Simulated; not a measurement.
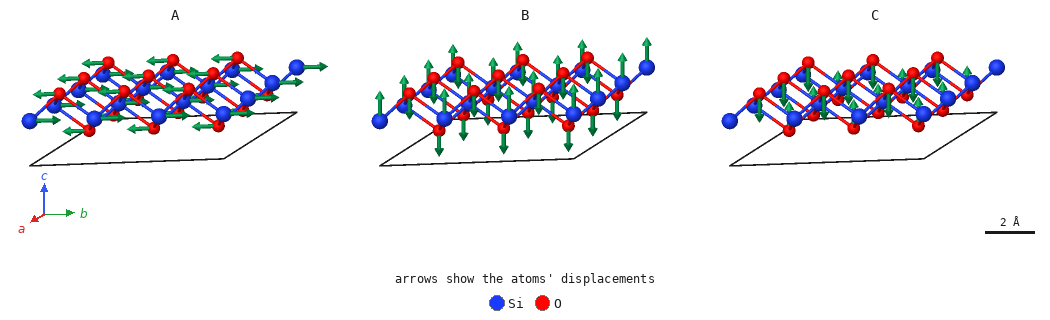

Three optical modes of a free-standing layer of SiO$_{2}$ (a generated structure) at the zone centre, in no order (one member of each degenerate set). Displacements are drawn as green arrows; their common scale and sign are arbitrary. A ball-and-stick model of the 3 × 3 repeat of the cell, outlined in the plane, without the vacuum, seen slightly off an axis.

Theory: DFT PBE, scalar-relativistic, plane waves, PAW. (plane-wave cutoff 420 eV; k-point mesh 12 × 12 × 1; occupations fixed; no spin polarisation)

Frequencies are those without the non-analytic (LO–TO) term.

**Rank the modes by frequency, softest first.**

A (544 cm⁻¹), C (678 cm⁻¹), B (932 cm⁻¹). A, E_u: The Si sublattice moves against the O sublattice, along b of the drawn cell; the kinetic energy is shared as Si 53 %, O 47 %. C, A₁g: The Si atoms stay at rest; all motion is along c of the drawn cell; atoms of one kind move against one another, with no net shift of their sublattice. B, A₂u: The Si sublattice moves against the O sublattice, along c of the drawn cell; the kinetic energy is shared as Si 53 %, O 47 %.

Timing: the PBE phonon run behind this needed 11 min of wall time on one thread of Intel Xeon Platinum 8375C (Ice Lake), with a peak memory of 1 GiB. Command: `dft run input.yaml --threads 1 --pin off --max-ram 2560MiB --backend cpu --events-out ev --progress --plain --runs-dir out`. The host was shared with other jobs. The program was a development build.
